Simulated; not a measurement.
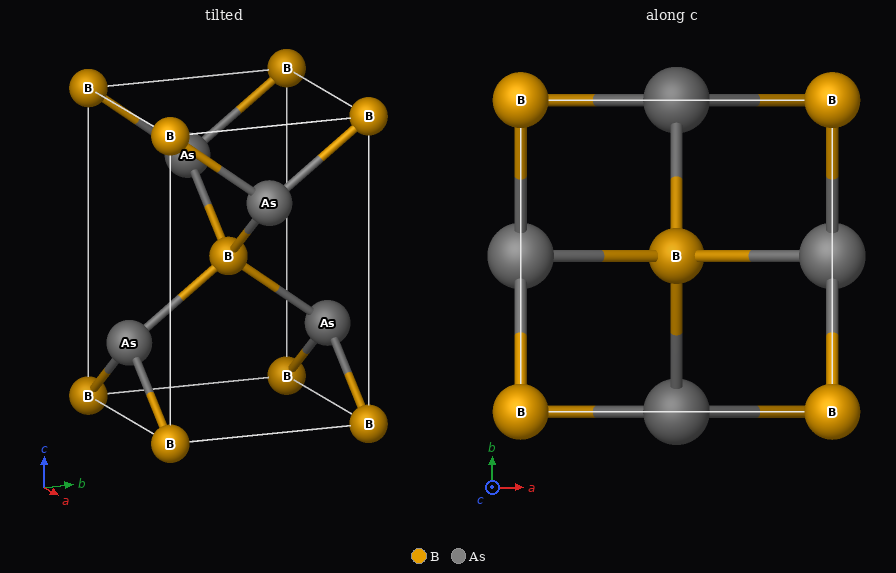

Ball-and-stick representation of a periodic structure, projected slightly off an axis and along the c axis. Lines trace the edges of the conventional unit cell.

BAs, space group I-4m2 (No. 119), a = 3.281 Å, b = 3.281 Å, c = 4.850 Å, α = 90.00°, β = 90.00°, γ = 90.00°. The model was built from a structure type filled with these elements by a generator (whether the compound takes this form wasn't checked). The cell was then strained or its atoms displaced on purpose. It was the input of a calculation with the program.

This one geometry was computed with an electronic-structure code (DFT, plane waves, PAW) at four levels of theory: r2SCAN, HSE06, r2SCAN with spin-orbit coupling and PBE. It was relaxed with r2SCAN and then strained.

**Which level gives the highest pressure at this volume, and what does that say about its equilibrium volume?**

Highest: PBE (9.4 GPa), which points to the largest equilibrium volume. Lowest, with the smallest volume: HSE06 (6.3 GPa). Levels within 0.5 GPa of each other can't be told apart.

**How does the band gap change with the level of theory?**

PBE: a gap of 0.80 eV, indirect; r2SCAN with spin-orbit coupling: a gap of 0.90 eV, indirect; r2SCAN: a gap of 0.96 eV, indirect; HSE06: a gap of 1.42 eV, indirect.

**Collect the results in a table.**

| level | cutoff (eV) | k-mesh of the run's cell | gap (eV) | pressure (GPa) |
| --- | --- | --- | --- | --- |
| r2SCAN | 500 | 10×10×10 | 0.96 | 7.3 |
| HSE06 | 420 | 6×6×6 | 1.42 | 6.3 |
| r2SCAN with spin-orbit coupling | 500 | 10×10×10 | 0.90 | 7.3 |
| PBE | 420 | 10×10×10 | 0.80 | 9.4 |

Gaps are taken on the k-mesh, the band path or extra points of each run.

Time and hardware: 4 timed runs behind this (inputs of 2 atoms) took 1.5 to 22 s of wall time each, on 2 threads of AMD EPYC 7R13 (Zen 3), plus one NVIDIA H100 GPU for 2 of the runs. Of these: PBE single point, 1.5 s on 2 threads; r2SCAN single point, 3.1 s on 2 threads; HSE06 single point, 22 s on one NVIDIA H100 GPU, with 2 threads. Each time covers all that its run computed. The hosts were shared, and the program was a development build.
